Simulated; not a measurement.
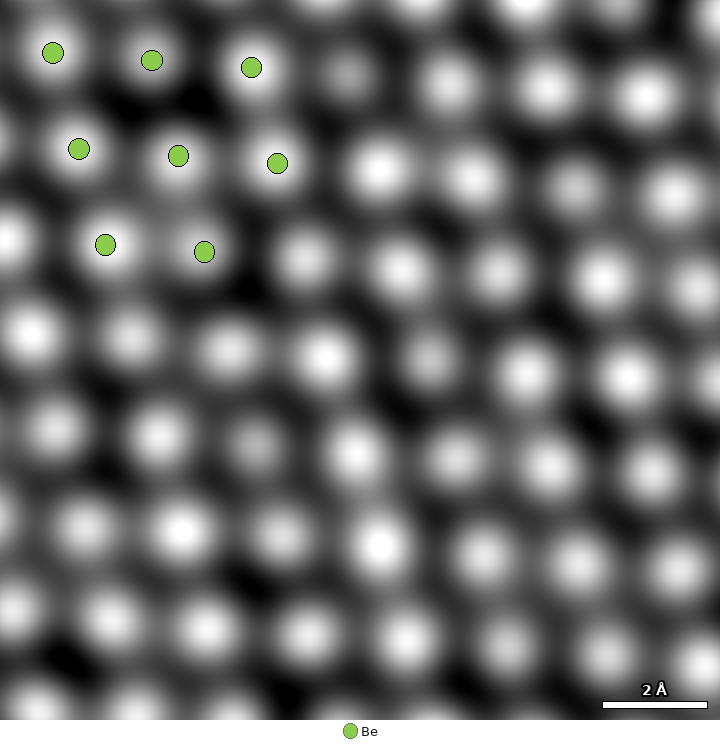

iDPC-like image of Be (Fm-3m, No. 225) along [110]. Simulated as the projected potential of neutral atoms (B = 0.5 Å²) blurred by a 1.04 Å probe, the thin-sample limit of integrated differential phase contrast. The speckle of an amorphous layer was added. Structure: the input geometry of a calculation; the starting structure was generated, so it need not be a known form of this composition.

Coloured dots in one corner mark the columns of the model.

Describe what the image shows.

Answer. The columns repeat on a centred rectangular net of 2.23 × 3.16 Å (plane group c2mm). All columns are alike (Be). The shortest distance between visible columns is 1.93 Å in projection. Along the beam the structure repeats every 2.23 Å (by the cell; the image doesn't show it).

Cost: the PBE single point behind this needed 3.8 s on 2 threads (processor not recorded). The program was a development build.
